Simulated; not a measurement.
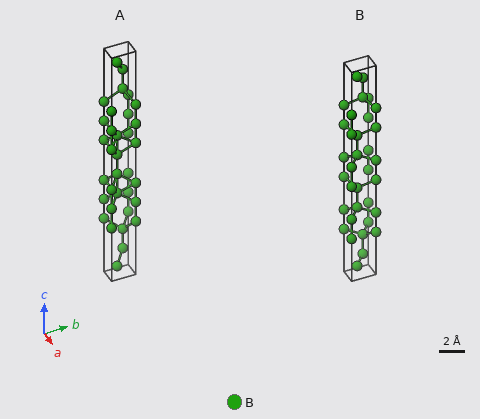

Two geometries of solid B (a generated structure, set up in P-6m2) (coarse preliminary run), drawn at one scale. One is the start of a relaxation, the other its converged end. The picture is a ball-and-stick view of the cell of the calculation, seen from a free direction.

Computed with DFT PBE, scalar-relativistic, plane waves, PAW. Settings: plane-wave cutoff 420 eV; k-point mesh 6 × 6 × 1; occupations gaussian; smearing width 0.1 eV; no spin polarisation; cell and atoms relaxed; force threshold 0.04 eV/Å; at most 70 steps.

Q: Which of the two is the end point?

A: Structure A is the relaxed one. The largest moves relative to the cell, 0.82 Å, are those of B atoms. Cell: a = b 2.742 → 2.730 Å (−0.4 %), c 17.943 → 19.163 Å (+6.8 %). Volume +5.9 %. Some distances before and after: B–B 1.681 → 3.441 Å, B–B 2.809 → 1.636 Å, B–B 2.813 → 1.663 Å, B–B 2.748 → 1.747 Å. New near contacts form: B–B (2.81 → 1.64 Å), B–B (2.81 → 1.66 Å). Near contacts open: B–B (1.68 → 3.44 Å). Among the angles between lasting bonds that change: B–B–B 109.7° → 60.6°, B–B–B 109.3° → 91.8°, B–B–B 109.5° → 94.0°. The space group stays P-6m2 (No. 187). Over 15 accepted moves (18 points after the start) the energy falls by 8.896 eV per cell of the calculation. Largest force component: 0.39 eV/Å at the start, 0.0036 eV/Å at the end. Pressure: 30.28 GPa at the start and −0.02 GPa at the end. The line search rejected the trial step at point 10 of the run, counted from 0. At 2 points the geometry stayed and the basis and grid were re-selected for the new cell (energy shift of 30.2 meV per cell of the calculation at most each time).

Limits of the set-up: the k-point mesh may be coarse for a cell with partly filled bands.

Run time: the PBE cell relaxation behind this (16 atoms in its input) took 39 s of wall time on one thread of Intel Xeon Platinum 8488C (Sapphire Rapids), with a peak memory of 0.4 GiB. Command: `dft run input.yaml --threads 1 --pin off --max-ram 2560MiB --backend cpu --events-out ev --progress --plain --runs-dir out`. The host was shared with other jobs. The program was a development build.
